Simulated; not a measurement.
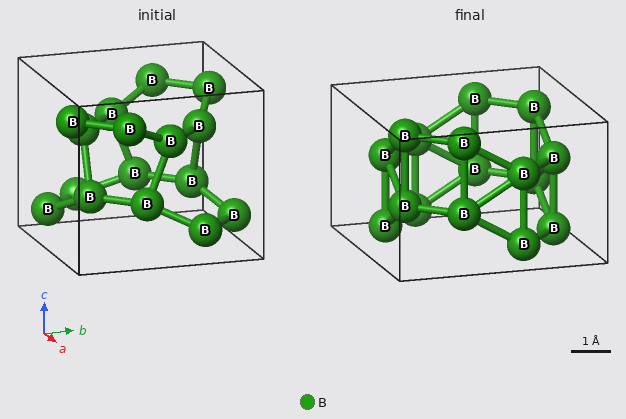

The structure of a crystal of B (a generated structure, set up in I-42m) (coarse preliminary run) before (left) and after (right) a relaxation, at one scale.

A ball-and-stick model of the conventional cell (2 times the calculation's cell), seen slightly off an axis. Lengths and directions refer to the drawn axes.

All numbers below come from an electronic-structure code, DFT PBE, scalar-relativistic, plane waves, PAW.

Input
```yaml
crystal:
  lattice:
    - [-2.52141413, 2.52141413, 2.265836]
    - [2.52141413, -2.52141413, 2.265836]
    - [2.52141413, 2.52141413, -2.265836]
  atoms:
    - { symbol: B, position: [0.75543277, 0.11319686, 0.23211063] }
    - { symbol: B, position: [0.88108623, 0.52332214, 0.76788937] }
    - { symbol: B, position: [0.11319686, 0.75543277, 0.23211063] }
    - { symbol: B, position: [0.47667786, 0.24456723, 0.3577641] }
    - { symbol: B, position: [0.88680314, 0.11891377, 0.6422359] }
    - { symbol: B, position: [0.52332214, 0.88108623, 0.76788937] }
    - { symbol: B, position: [0.24456723, 0.47667786, 0.3577641] }
    - { symbol: B, position: [0.11891377, 0.88680314, 0.6422359] }
basis:
  ecutwfc: 420
kpoints:
  mp_grid: { grid: [6, 6, 6] }
hamiltonian:
  xc: pbe
scf:
  occupations: { method: gaussian, width: 0.1 }
  lower_state_search: "off"
output:
  forces: true
  stress: true
  eigenvalues: true
relax:
  adjacent_minimum: "off"
  f_tol: 0.04
  max_steps: 70
  cell: { stress_tol: 0.4 }
```

Command:
```bash
dft run input.yaml --threads 1 --pin off --max-ram 2560MiB --backend cpu --events-out ev --progress --plain --runs-dir out
```

> What changed between the two?

The largest moves relative to the cell, 0.61 Å, are those of 8 atoms (B1, B2, B3, B4 and others). B4 goes along [3 2 −2]. The volume changes by +6.2 %, with a = b 5.043 → 5.678 Å (+12.6 %), c 4.532 → 3.797 Å (−16.2 %). Near-neighbour distances that change, for instance: B1–B8 2.644 → 1.882 Å, B1–B3 2.483 → 1.898 Å, B1–B4 1.650 → 1.882 Å, B1–B7 1.765 → 1.882 Å. New near contacts form: B1–B8 (2.64 → 1.88 Å), B2–B7 (2.64 → 1.88 Å), B3–B5 (2.64 → 1.88 Å), B4–B6 (2.64 → 1.88 Å). Bond angles that change, for instance: B4–B3–B8 93.2° → 60.6°, B2–B3–B8 152.4° → 127.6°, B2–B3–B4 104.7° → 127.6°. The space group (tolerance 0.01 Å) goes from I-42m (No. 121) to P4_2/mmc (No. 131). After 11 accepted moves (13 points after the start) the energy has fallen by 5.929 eV per cell of the calculation. Largest force component: 1.3 eV/Å at the start, 0.0022 eV/Å at the end. The pressure goes from 33.97 to 0.05 GPa. At 2 points the geometry stayed and the basis and grid were re-selected for the new cell (energy shift of 68.5 meV per cell of the calculation at most each time). Cost: 60 s on 1 thread of Arm Neoverse V1 (shared host), peak memory 0.33 GiB.
